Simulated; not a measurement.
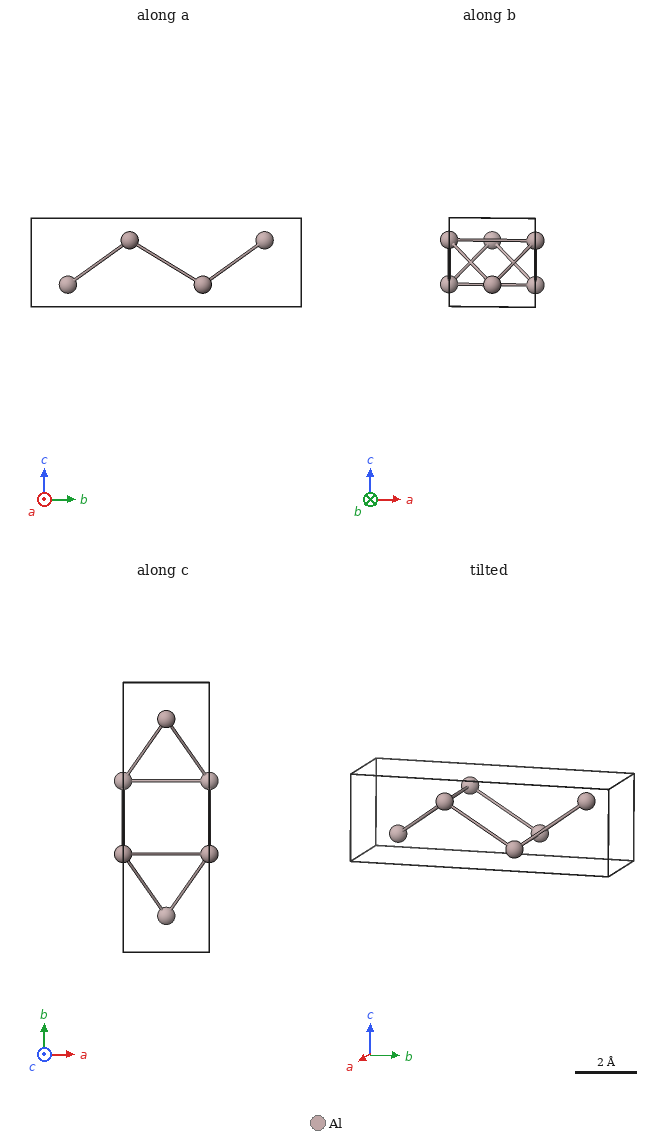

A ball-and-stick rendering, viewed along the a axis, along the b axis, along the c axis and slightly off an axis. The wireframe shows the drawn cell (a repeat of the simulation cell).

Lattice parameters: a = 2.840 Å, b = 8.874 Å, c = 2.920 Å, α = 90.00°, β = 90.61°, γ = 90.00°. Put a along x and b in the xy plane.

### Give the structure in the form of a POSCAR file, with free fractional coordinates to two decimals.

```
Al
1.0
     2.840    0.000    0.000
     0.000    8.874    0.000
    -0.031    0.000    2.920
Al
4
Direct
  0.50 0.14 0.25
  0.50 0.86 0.75
  0.00 0.64 0.25
  0.00 0.36 0.75
```

Its origin is a structure type filled with this element by a generator (whether the element takes this form wasn't checked). Earlier steps of the study may have refined or changed the cell and positions. A calculation with the program used it as input.

Run time: the PBE equation of state behind this (2 atoms in its input) took 39 s of wall time on one thread of Intel Xeon Platinum 8259CL (Skylake/Cascade Lake). The host was shared, and the program was a development build.
